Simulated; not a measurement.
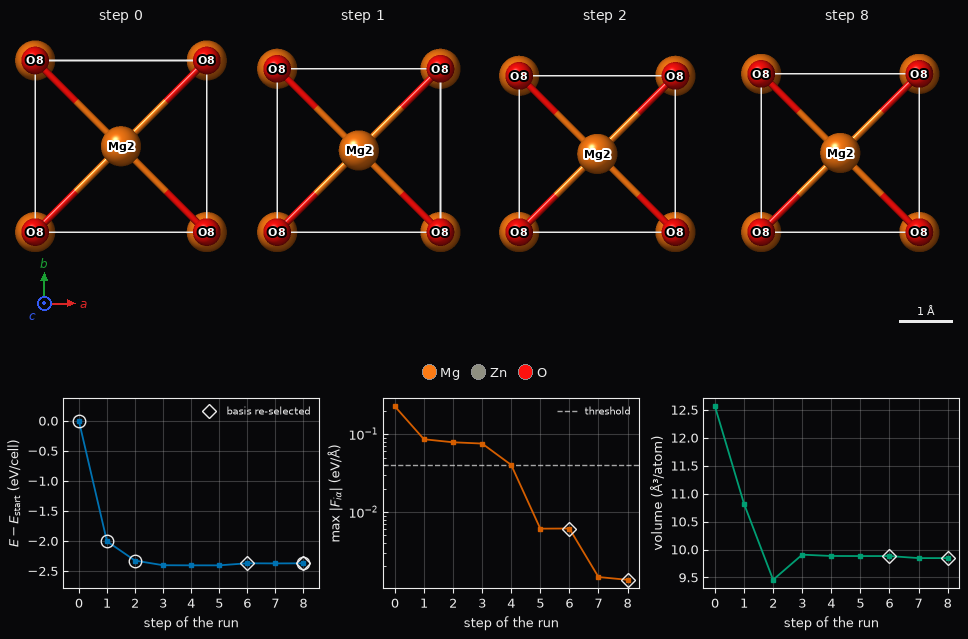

Frames of a relaxation of solid Mg3Zn2O5 (a generated structure, set up in I4/mmm) (coarse preliminary run), marked on the history of the run. The picture is a ball-and-stick view of the conventional cell (2 times the calculation's cell), seen along the c axis. Lengths and directions refer to the drawn axes.

Computed with an electronic-structure code, DFT PBE, scalar-relativistic, plane waves, PAW. (plane-wave cutoff 420 eV; k-point mesh 8 × 8 × 8; occupations gaussian; smearing width 0.1 eV; no spin polarisation; cell and atoms relaxed; force threshold 0.04 eV/Å; at most 70 steps)

What happens along the run?

After 6 accepted moves (8 points after the start) the energy has fallen by 2.370 eV per cell of the calculation. Largest force component: 0.23 eV/Å at the start, 0.0013 eV/Å at the end. Pressure: −22.51 GPa at the start and −0.01 GPa at the end. The SCF was repeated twice at an unchanged geometry on a basis and grid sized afresh for the cell, which shifted the energy by 34.5 meV per cell of the calculation at most. The largest moves relative to the cell, 0.034 Å, are those of O atoms. Largest moves by element: O 0.034 Å, Mg 0.009 Å, Zn 0.007 Å. The volume changes by −21.6 %, with a = b 3.288 → 3.031 Å (−7.8 %), c 23.247 → 21.441 Å (−7.8 %). Some distances before and after: Mg–O 2.325 → 2.110 Å, Mg–O 2.325 → 2.135 Å, O–Zn 2.325 → 2.143 Å, O–Zn 2.325 → 2.171 Å. The space group stays I4/mmm (No. 139). Energy changes below include the shifts from bases selected anew. From step 0 to 1: volume −13.9 %, energy −2.004 eV per cell of the calculation. From step 1 to 2: O atoms move most (0.02 Å), volume −12.6 %, energy −0.321 eV per cell of the calculation. From step 2 to 8: volume +4.1 %, energy −45.4 meV per cell of the calculation.

| step | E − E(0), meV/atom | largest force component, eV/Å | pressure, GPa | volume, Å³/atom | note |
| --- | --- | --- | --- | --- | --- |
| 0 | 0.00 | 0.2271 | -22.51 | 12.563 |  |
| 1 | -200.43 | 0.0859 | -11.44 | 10.818 |  |
| 2 | -232.49 | 0.0786 | 7.47 | 9.459 |  |
| 3 | -240.22 | 0.0757 | -0.37 | 9.909 |  |
| 4 | -240.39 | 0.0402 | -0.01 | 9.885 |  |
| 5 | -240.42 | 0.0061 | 0.01 | 9.884 |  |
| 6 | -236.96 | 0.0061 | -0.58 | 9.884 | same geometry, new basis |
| 7 | -237.19 | 0.0015 | 0.01 | 9.847 |  |
| 8 | -237.03 | 0.0013 | -0.01 | 9.847 | same geometry, new basis |

Run time: the PBE cell relaxation behind this (10 atoms in its input) needed 1.9 min on 4 threads of Intel Xeon at 2.5 GHz (Skylake/Cascade Lake), with a peak memory of 0.68 GiB. The command was `dft run input.yaml --threads 4 --pin off --max-ram 8192MiB --backend cpu --events-out ev --progress --plain --runs-dir out`. The host was shared with other jobs. The program was a development build.
